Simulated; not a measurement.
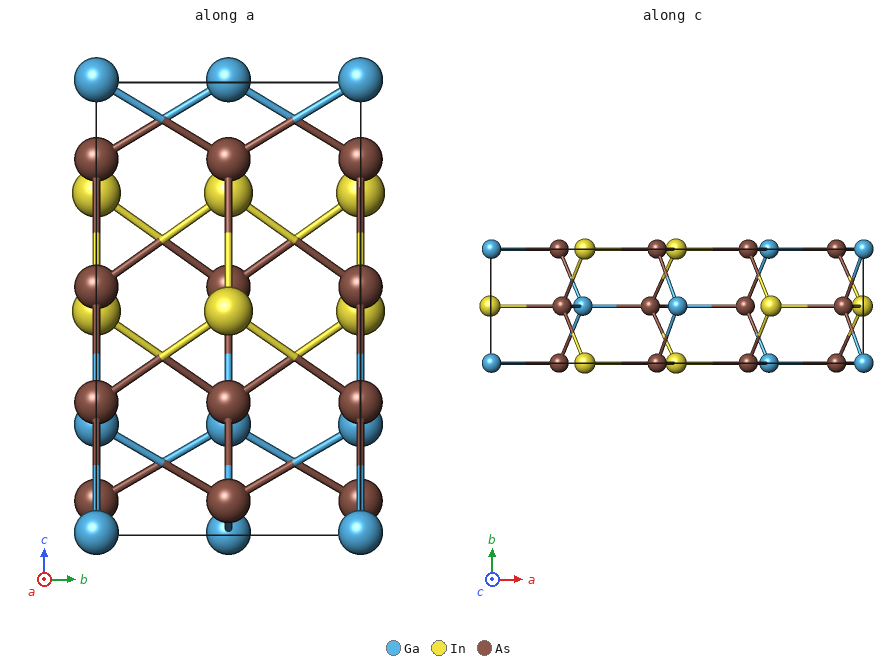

The structure above is drawn in ball-and-stick style and viewed along the a axis and along the c axis. Atoms at the boundary of the conventional unit cell (the box) are drawn once for each face, edge or corner they touch.

InGaAs$_{2}$, space group Cm (No. 8), a = 13.78 Å, b = 4.16 Å, c = 7.23 Å, α = 90.00°, β = 99.85°, γ = 90.00°.

Level of theory and settings: difference of finished runs, DFT, HSE06, plane waves, PAW, a 420 eV plane-wave basis.

**What is the band gap, if any?**

A semiconductor at this level, with a gap of 0.71 eV.

It goes back to a structure type filled with these elements by a generator (whether the compound takes this form wasn't checked). Earlier steps of the study, as a rule a relaxation of our own, may have changed the cell and positions, so they can lie some per cent off the listed ones. An electronic-structure calculation with the program was run on it.
